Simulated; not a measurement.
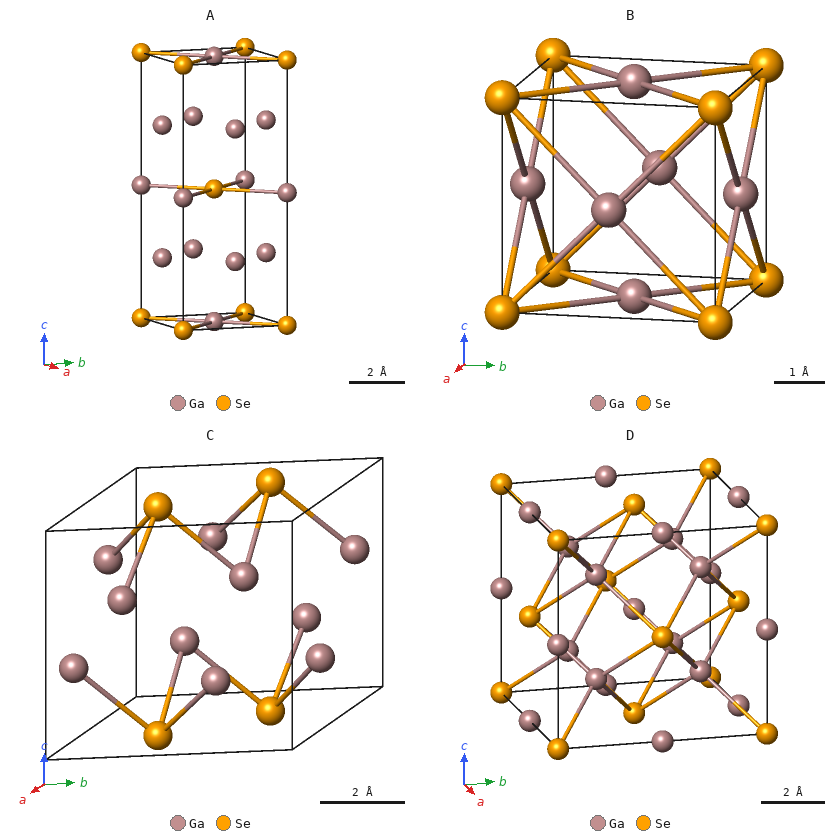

Four structures of Ga3Se, each relaxed to rest (conventional cells in solid outline, small ones repeated, each panel with its own scale). Method: DFT PBE, scalar-relativistic, plane waves, PAW, without spin polarisation.

### Give the type and space group of each panel.

A: 8 atoms a cell on a body-centred tetragonal lattice, I4/mmm; B: Cu₃Au (L1₂) type, Pm-3m; C: 8 atoms a cell on a primitive hexagonal lattice, P-31m; D: D0₃ (BiF₃ or Fe₃Al type), Fm-3m.

### Which of these is lowest in energy, and how far above it do the others lie?

A, then B (+10 meV/atom), C (+25 meV/atom) and D (+118 meV/atom), energies at zero smearing.

### Collect the results in a table.

| panel | structure | E − E(lowest) (meV/atom) | volume (Å³/atom) | gap (eV) |
| --- | --- | --- | --- | --- |
| A | I4/mmm | 0 | 21.0 | metal |
| B | Pm-3m | 10 | 21.4 | metal |
| C | P-31m | 25 | 22.3 | metal |
| D | Fm-3m | 118 | 21.0 | metal |

Some of these may be structure types tried for this composition rather than known phases, and the most stable form need not be among them. Gaps are taken on the k-mesh, the band path or extra points of each run.

Cost: 4 timed runs behind this (PBE cell relaxation; inputs of 4 to 8 atoms) took 15 s to 5.5 min of wall time each, on one thread of Arm Neoverse V2 or Intel Xeon 6975P-C (Granite Rapids). Launch command: `dft run input.yaml --threads 1 --pin off --max-ram 2560MiB --backend cpu --events-out ev --progress --plain --runs-dir out`. The hosts were shared, and the program was a development build.
